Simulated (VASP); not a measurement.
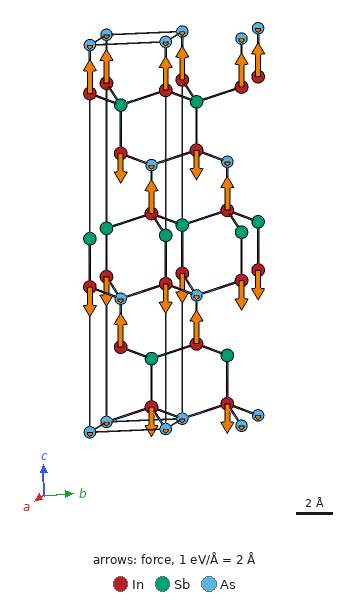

Starting geometry of a crystal of In$_{2}$SbAs (a generated structure, set up in R3m) with the computed forces as orange arrows. The picture is a ball-and-stick view of the conventional cell (3 times the calculation's cell), repeated 1 × 2 × 1 with one cell outlined, seen slightly off an axis. Lengths and directions refer to the drawn axes.

The run lets cell and atoms move.

The calculation used VASP, Kohn-Sham DFT of a periodic cell, PBEsol, VASP PAW PBE potentials, recommended.

Input
```
PREC     = Accurate       # precision mode
ENCUT    = 600            # plane-wave cutoff, eV
EDIFF    = 1E-6           # SCF threshold, eV
ISMEAR   = 0              # smearing method
SIGMA    = 0.02           # smearing width, eV
LREAL    = False          # projectors in reciprocal space
LASPH    = True           # aspherical terms in the spheres
NELM     = 80             # most SCF steps
ALGO     = Normal         # electronic algorithm
ISIF     = 3              # what is computed and relaxed
LWAVE    = False          # write WAVECAR
LCHARG   = False          # write CHGCAR
GGA      = PS             # functional
IBRION   = 2              # ionic algorithm
NSW      = 40             # ionic steps
EDIFFG   = -0.01          # ionic threshold
```

Run as
```bash
cat potpaw_PBE.64/In_d/POTCAR potpaw_PBE.64/Sb/POTCAR potpaw_PBE.64/As/POTCAR > POTCAR
mpirun -np 1 vasp_std > vasp.out
```

> Is this structure relaxed? If not, where do the atoms go?

It isn't relaxed: the largest force vector, on an In atom, is 0.99 eV/Å. The atoms end up moving mostly along the starting forces (cosine between the two patterns 0.96). After 10 geometry steps the energy has fallen by 0.124 eV per cell of the calculation. The largest force component goes from 0.57 to 0.0033 eV/Å. The pressure goes from −0.27 to −0.01 GPa. An In atom moves most relative to the cell: 0.12 Å along −c. By element the largest moves are In 0.12 Å, As 0.02 Å, Sb 0.01 Å. Cell: a = b 4.504 → 4.521 Å (+0.4 %), c 22.067 → 21.596 Å (−2.1 %). Volume −1.4 %. Some distances before and after: As–In 2.758 → 2.619 Å, In–Sb 2.758 → 2.817 Å, As–In 2.758 → 2.716 Å. Among the angles between lasting bonds that change: Sb–In–As 109.5° → 106.0°, In–As–In 109.5° → 106.0°, In–As–In 109.5° → 112.7°. The space group stays R3m (No. 160).

Time and hardware: the PBEsol cell relaxation behind this (4 atoms in its input) needed 3.1 min on one MPI rank of Intel Xeon Platinum 8259CL (Skylake/Cascade Lake). The host was shared with other jobs, which can slow a run.
